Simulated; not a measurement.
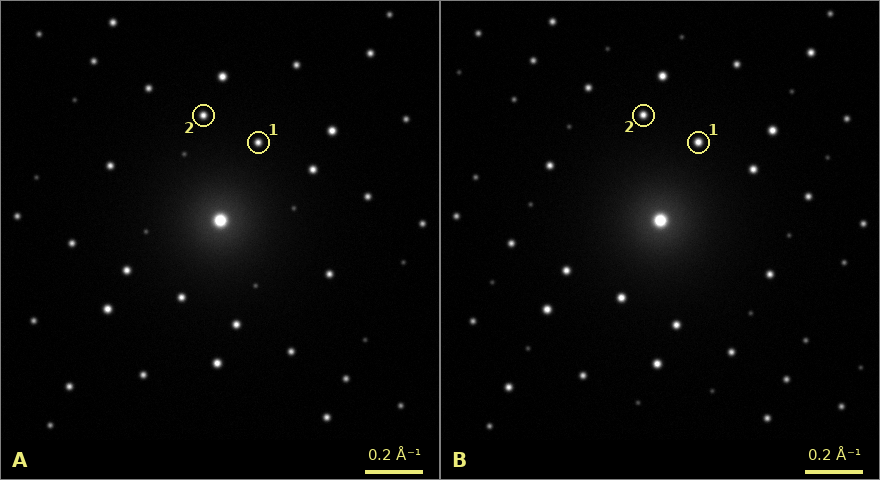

Kinematic electron diffraction patterns (200 kV, B = 0.5 Å², same scale) along [101] of the run's own cell, for the start and the end of one relaxation of Sb2Pd with DFT, PAW plane waves, r2scan. k mesh 4×4×4. The start is a generated model structure, and the relaxation ends in the nearest stationary point of its symmetry, not necessarily the ground state. Spot 1 is 0 -2 0 and spot 2 is 1 -2 -1 in both.

Start structure:

```
Pd Sb
1.0
     6.49797    0.00000    0.00000
     0.00000    6.49797    0.00000
     0.00000    0.00000    6.49797
Pd Sb
4 8
Direct
  0.00000 0.00000 0.00000
  0.50000 0.00000 0.50000
  0.50000 0.50000 0.00000
  0.00000 0.50000 0.50000
  0.38317 0.38317 0.38317
  0.11683 0.61683 0.88317
  0.88317 0.11683 0.61683
  0.61683 0.88317 0.11683
  0.61683 0.61683 0.61683
  0.88317 0.38317 0.11683
  0.11683 0.88317 0.38317
  0.38317 0.11683 0.88317
```

**Which pattern belongs to the start structure, and which to the relaxed one?**

B is the start: its cell gives d(1) = 3.249 Å, d(2) = 2.653 Å and an angle of 35.3°. The spot positions hardly differ, so the intensities decide: those computed from the start structure match B, and A is the relaxed structure.

**Name reflections whose intensity changes strongly on relaxation.**

0 2 0 goes from 100 to 56 % of the strongest spot.

**What did the relaxation do to the structure and the energy?**

The volume changed by +1.3 % to 23.15 Å³ an atom; with the mean shift removed, the atoms moved by up to 0.10 Å relative to the cell; the space group stayed Pa-3 (No. 205); the free energy fell by 60 meV an atom. Relaxed cell: a = 6.525 Å, b = 6.525 Å, c = 6.525 Å, α = 90.00°, β = 90.00°, γ = 90.00°.

The run behind this (12 atoms in its input) needed 3 min (wall time) on 2 threads of Arm Neoverse V2, with a peak memory of 1.3 GiB. Launch command: `dft run input.yaml --threads 2 --pin off --max-ram 2560MiB --backend cpu --events-out ev --progress --plain --runs-dir out`. The host was shared, so the time is rough. The program was a development build.
